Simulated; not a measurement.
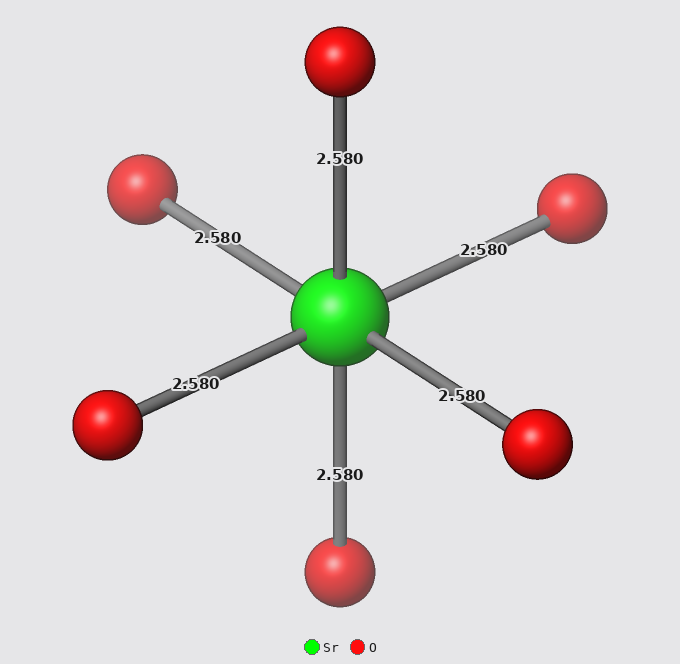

The surroundings of site Sr1 (at 0.000, 0.000, 0.000) in SrO (Fm-3m), with bond lengths in Å.

Origin of the cell: the input geometry of an electronic-structure calculation (not necessarily at equilibrium); the starting structure was generated, so it need not be a known form of this composition.

```
Sr O
1.0
     5.15978    0.00000    0.00000
     0.00000    5.15978    0.00000
     0.00000    0.00000    5.15978
Sr O
4 4
Direct
  0.00000 0.00000 0.00000
  0.00000 0.50000 0.50000
  0.50000 0.00000 0.50000
  0.50000 0.50000 0.00000
  0.50000 0.00000 0.00000
  0.50000 0.50000 0.50000
  0.00000 0.00000 0.50000
  0.00000 0.50000 0.00000
```

Bond valence s = exp((R0 − d)/b), R0 fitted to published crystal structures with b = 0.37 Å; R0 in Å: Sr2+–O 2.105.

### Calculate the bond-valence sum of Sr1 from the bonds drawn.

6 × 0.277 = 1.66 v.u., against a formal valence of 2: underbonded (bonds long for this ion) by 0.34.

### And over the whole structure?

```tsv
site	x, y, z	formal valence	bond-valence sum	difference
Sr1	0.000, 0.000, 0.000	+2	1.68	-0.32
O1	0.500, 0.000, 0.000	−2	1.68	-0.32
```

These sums include all anions within 5 Å. The global instability index (root mean square of the differences over all atoms) is 0.32 v.u.: above 0.2, which by the usual rule of thumb marks a strained structure, or a parameter that doesn't suit the bond. The cell was not relaxed for this table, and a volume that is off by a few per cent shifts all sums together.

The PBE single point behind this (2 atoms in its input) took 0.6 s (wall time) on 2 threads (processor not recorded). The program was a development build.
